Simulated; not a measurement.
Consider CaHBr.

```
Ca H Br
1.0
     3.91965    0.00000    0.00000
    -1.95982    3.39451    0.00000
     0.00000    0.00000   10.05205
Ca H Br
2 2 2
Direct
  0.00000 0.00000 0.32593
  0.66667 0.33333 0.82163
  0.33333 0.66667 0.25226
  0.66667 0.33333 0.40086
  0.00000 0.00000 0.99191
  0.33333 0.66667 0.65225
```

Space group P3m1; a structure generated by program, which may or may not match a known phase.

Computed with an electronic-structure code, DFT PBE+D3(BJ), scalar-relativistic, plane waves, PAW.

**What can the converged valence pseudo-density and electron localisation function tell about the bonding?**

Ca–H (2.38 Å): ρ at the midpoint is about 0.18 e/Å³; the ELF climbs to about 1 towards the hydrogen.
Ca–Br (2.84 Å): ρ is about 0.23 e/Å³ halfway, with its minimum of 0.2 e/Å³ about 1.3 Å from Ca; the ELF is about 0.35 at the midpoint; an ionic contact with no shared pair.
Bader's partition of the density gives Ca +1.49, H −0.73 and Br −0.76 e.

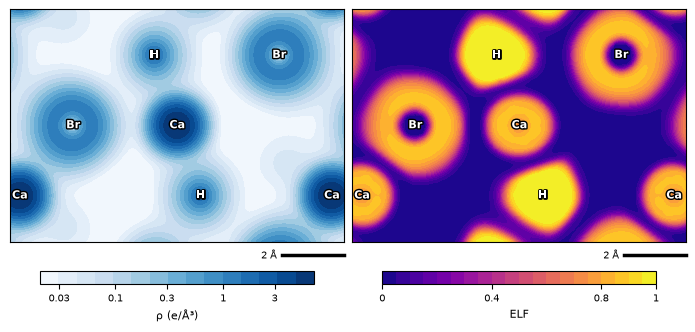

Computed valence pseudo-density and electron localisation function on the (110) plane of the conventional cell, in this order. 

In a PAW calculation such maps are meaningful between the atoms, not at the nuclei.

Time and hardware: the PBE+D3(BJ) single point behind this (6 atoms in its input) took 4.5 min of wall time on one thread of Intel Xeon at 2.5 GHz (Skylake/Cascade Lake), with a peak memory of 0.76 GiB. Command: `dft run input.yaml --threads 1 --pin off --max-ram 2560MiB --backend cpu --events-out ev --progress --plain --runs-dir out`. The host was shared, so the time is rough. The program was a development build.
